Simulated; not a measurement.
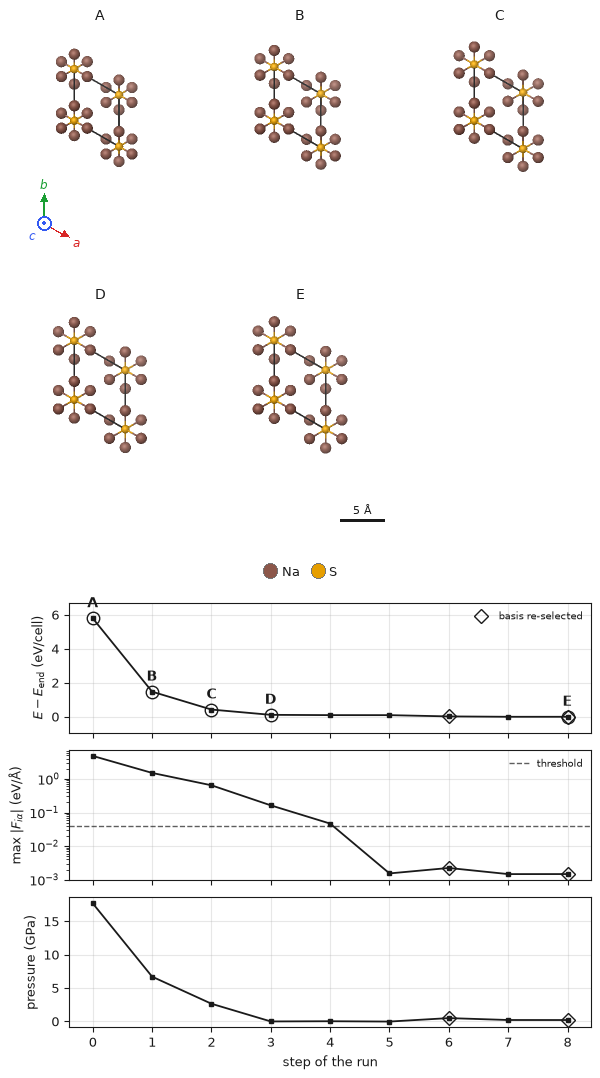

Frames of a relaxation of crystalline Na6S (a generated structure, set up in Im-3m) (coarse preliminary run), marked on the history of the run. The picture is a ball-and-stick view of the cell of the calculation, seen along the c axis.

Level of theory: DFT PBE, scalar-relativistic, plane waves, PAW. (plane-wave cutoff 420 eV; k-point mesh 4 × 4 × 4; occupations gaussian; smearing width 0.1 eV; no spin polarisation; cell and atoms relaxed; force threshold 0.04 eV/Å; at most 70 steps)

Q: What happens along the run?

A: The largest moves relative to the cell, 0.21 Å, are those of Na atoms. S stays in place. The volume changes by +51.6 %, with a = b = c 6.330 → 7.272 Å (+14.9 %). Near-neighbour distances that change, for instance: Na–Na 2.991 → 3.740 Å, Na–S 2.115 → 2.645 Å, Na–Na 3.080 → 3.108 Å. The space group stays Im-3m (No. 229). The energy falls by 5.796 eV per cell of the calculation in 6 accepted moves (8 points after the start). Largest force component: 4.8 eV/Å at the start, 0.0015 eV/Å at the end. Pressure: 17.71 GPa at the start and 0.22 GPa at the end. At 2 points the geometry stayed and the basis and grid were re-selected for the new cell (energy shift of 74.7 meV per cell of the calculation at most each time). Cost: 31 s on 1 thread of Arm Neoverse V1, with other jobs on the host, peak memory 0.47 GiB. Energy changes below include the shifts from bases selected anew. From step 0 to 1: Na atoms move most (0.14 Å), volume +13.2 %, energy −4.317 eV per cell of the calculation. From step 1 to 2: Na atoms move most (0.02 Å), volume +14.7 %, energy −1.053 eV per cell of the calculation. From step 2 to 3: volume +14.4 %, energy −0.311 eV per cell of the calculation. From step 3 to 8: Na atoms move most (0.02 Å), volume +2.1 %, energy −0.114 eV per cell of the calculation.
